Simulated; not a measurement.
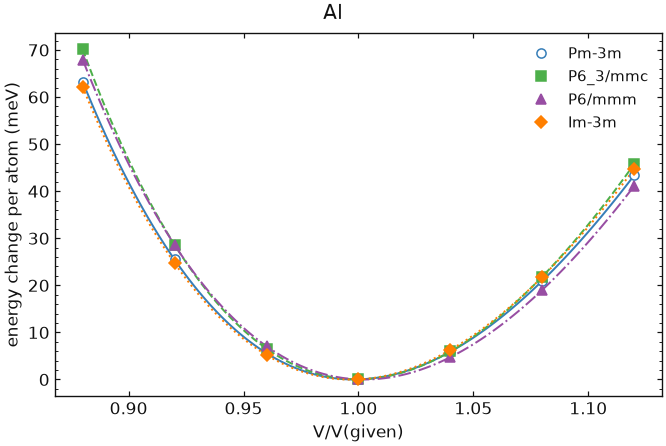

The picture above shows the energy change per atom against V/V(given), with one curve for each structure, for Al. Each energy curve has its own zero, so the curves don't rank the structures.

How it was computed, with an electronic-structure code: plane-wave DFT, scalar-relativistic PAW made under PBE with cores redone for the functional, no dispersion; the given relaxed cell is scaled uniformly, energy at zero smearing counts from the unscaled cell, pressure at the given Fermi-Dirac smearing is positive in compression. Level: PBE, no spin polarisation.

- wave cutoff: 420 eV
- smearing width: 0.1 eV

Settings that differ: Pm-3m: k mesh 13×13×13; P6_3/mmc: k mesh 14×14×8; P6/mmm: k mesh 9×9×12; Im-3m: k mesh 15×15×15; V(given) differs: Pm-3m 20.16 Å³/atom, P6_3/mmc 16.62 Å³/atom, P6/mmm 17.20 Å³/atom, Im-3m 16.97 Å³/atom.

Time and hardware: 28 timed runs behind this (PBE equation of state) took 0.9 to 5.6 s of wall time each (median 1.9 s), on one thread of Intel Xeon Platinum 8259CL (Skylake/Cascade Lake). The hosts were shared, so the times are rough. The program was a development build.
